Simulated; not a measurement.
# Cr: 6 runs along one coordinate

System: Cr (P6₃/mmc, 2 atoms in the cell).
Method: DFT, RPBE, plane waves (420 eV) with PAW, scalar-relativistic, no spin polarisation.

The 6 runs differ only in the geometry, by an even scaling of the cell at fixed fractional positions.

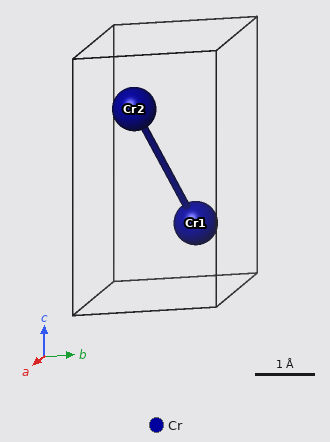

Figure 1. The structure of run 4 (ball-and-stick view of the cell of the calculation, seen slightly off an axis; atoms are numbered from 1 in the order of the input).

**Input of run 4**
```yaml
crystal:
  lattice:
    - [2.5398928492, 0.0, 0.0]
    - [-1.2699464246, 2.1996117303, 0.0]
    - [0.0, 0.0, 4.5371526607]
  atoms:
    - { symbol: Cr, position: [0.3333333333, 0.6666666667, 0.25] }
    - { symbol: Cr, position: [0.6666666667, 0.3333333333, 0.75] }
hamiltonian:
  xc: rpbe
  pseudopotentials:
    kind: paw
    paw:
      Cr: "pseudopotentials/Cr.paw"
basis:
  ecutwfc: 420
  fft_grid_basis: typed
kpoints:
  mp_grid: { grid: [16, 16, 8], shift: [0, 0, 0] }
magnetization:
  spin_polarized: false
scf:
  occupations: { method: fermi_dirac, width: 0.1 }
  lower_state_search: "off"
output:
  stress: true
```

Run 2 differs from it as follows:
```diff
-    - [2.5398928492, 0.0, 0.0]
-    - [-1.2699464246, 2.1996117303, 0.0]
-    - [0.0, 0.0, 4.5371526607]
+    - [2.4730222662, 0.0, 0.0]
+    - [-1.2365111331, 2.1417001067, 0.0]
+    - [0.0, 0.0, 4.417697998]
```

**Results, with one run withheld**

| run | volume per atom (Å³) | free energy per atom, from the lowest run given (meV) | pressure (GPa) |
| --- | --- | --- | --- |
| 1 | 10.724 | 151.21 | 36.88 |
| 2 | 11.699 | ? | ? |
| 3 | 12.187 | 0.00 | 0.05 |
| 4 | 12.674 | 12.42 | −7.93 |
| 5 | 13.161 | 46.76 | −14.41 |
| 6 | 13.649 | 98.84 | −19.64 |

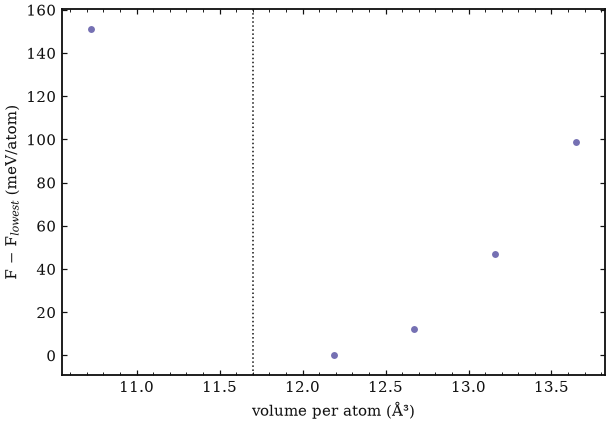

Figure 2. Free energy per atom of the runs given; the dotted line marks run 2.

Fit the runs given and predict run 2.

A cubic polynomial in V^(−2/3) (the Birch–Murnaghan form), fitted to the 5 runs given, misses them by at most 0.03 meV per atom. With x = V^(−2/3) − 0.18658 Å⁻², it reads F = 2.6415 − 2366.9 x + 5.2689e+05 x² + 3.4316e+05 x³ (meV per atom). At run 2 it gives 14.47 meV per atom, and the run itself gives 14.60. The slope of the fit gives a pressure −dF/dV of 9.84 GPa there, and the run prints 9.89 GPa. The fit has its minimum at 12.188 Å³ per atom, where V d²F/dV² gives 220 GPa. Cell shape and fractional positions are held, so this is the stiffness under even scaling; the relaxed bulk modulus wasn't computed.

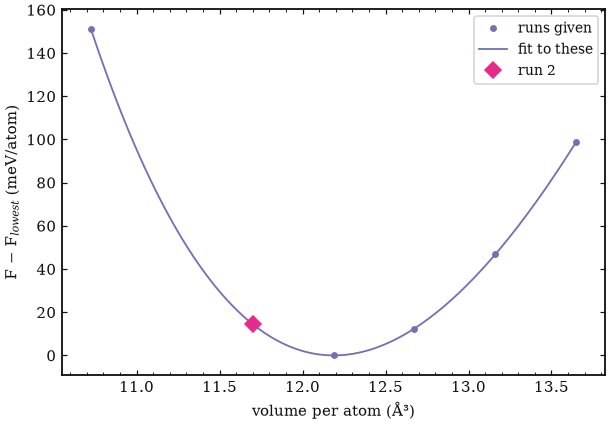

Figure 3. The fit and the withheld run.

**Output, shortened to warnings, some set-up lines, iterations and results (run 2)**
```
Basis set: ecut = 420 eV, 441 PW (Γ)
Symmetry: 24 space group operations
k-points: 150 of 2048
Initial density: superposition of atomic densities (neutral atoms: chi_scale 0, normalization atom), corrected by the library's trained network
[...]
SCF iter   1: F=—  HF=-6763.683563 eV  |F-HF|=—  |Δ(HF+E_count)|=         —  Δρ=9.56e-3  dr2=1.63e-2  ethr=1.77e-3  ⟨swp⟩=3.7  Hψ=9598  notcnv=0
SCF iter   2: F=—  HF=-6763.680852 eV  |F-HF|=—  |Δ(HF+E_count)|=   2.71e-3  Δρ=3.47e-3  dr2=2.25e-3  ethr=5.81e-5  ⟨swp⟩=2.5  Hψ=4862  notcnv=0
SCF iter   3: F=—  HF=-6763.680501 eV  |F-HF|=—  |Δ(HF+E_count)|=   3.51e-4  Δρ=7.77e-4  dr2=8.67e-5  ethr=8.05e-6  ⟨swp⟩=2.1  Hψ=3443  notcnv=0
SCF iter   4: F=—  HF=-6763.680491 eV  |F-HF|=—  |Δ(HF+E_count)|=   9.66e-6  Δρ=1.57e-4  dr2=3.08e-6  ethr=3.10e-7  ⟨swp⟩=2.0  Hψ=3597  notcnv=0
SCF iter   5: F=—  HF=-6763.680492 eV  |F-HF|=—  |Δ(HF+E_count)|=   1.48e-6  Δρ=6.44e-5  dr2=5.79e-7  ethr=1.10e-8  ⟨swp⟩=2.0  Hψ=3495  notcnv=0
SCF iter   6: F=-6763.680492 eV  HF=-6763.680492 eV  |F-HF|=6.46e-9  |Δ(HF+E_count)|=   6.05e-8  Δρ=9.47e-6  dr2=1.43e-8  ethr=3.57e-10  ⟨swp⟩=2.3  Hψ=9126  notcnv=0
SCF 1 converged in 6 iterations: F = -6763.680492 eV  dr2 = 1.43e-8
SCF converged after 6 iterations
Free energy (F): -6763.680492 eV
Harris-Foulkes:  -6763.680492 eV  (|F-HF|=6.46e-9)
Internal energy: -6763.576994 eV  (E = F + TS)
E sigma→0 (E₀):  -6763.628743 eV
Entropy (-TS):   -0.103498 eV (-51.749 meV/atom)
Fermi energy:    19.108220 eV
--- Per-component energies (eV) ---
  E_band       = -290.764331
  E_kinetic    = 687.857728
  E_local      = -2384.438273  (includes V_loc(G=0)·N_el)
  E_nonlocal   = 156.441624
  E_hartree    = 1043.007716
  E_xc         = -280.552190
  E_vxc        = -357.454148  (∫ρ·V_xc dr)
  E_paw        = -2399.445386  (= ΣΔE_a)
  E_vpaw       = -479.179873  (= ΣTr[D̂ρ^β])
  E_aug_tail   = 0.000730  (compensation charges beyond the density's cutoff)
  E_ewald      = -3586.347390
  E_core_change = -0.101553  (= ΣΔE_core)
  E_smearing   = -0.103498  (= −TS)
  E_closure    = -0.000000  (closes the sum)
  Σ components = -6763.680492   (vs F -6763.680492, Δ=0.00e0)
--- Stress (GPa, compression-positive) ---
       10.242888      -0.000000       0.000000
       -0.000000      10.242888       0.000000
        0.000000       0.000000       9.184207
  P = ⅓ Tr σ = 9.8900 GPa (98.900 kbar)
```

Notes: The run has no spin polarisation, so a magnetic state may lie lower.

Time and hardware: 6 timed runs behind this (RPBE equation of state; inputs of 2 atoms) took 1.2 to 1.8 s of wall time each (median 1.7 s), on 2 threads of Arm Neoverse V2. The hosts were shared, and the program was a development build.
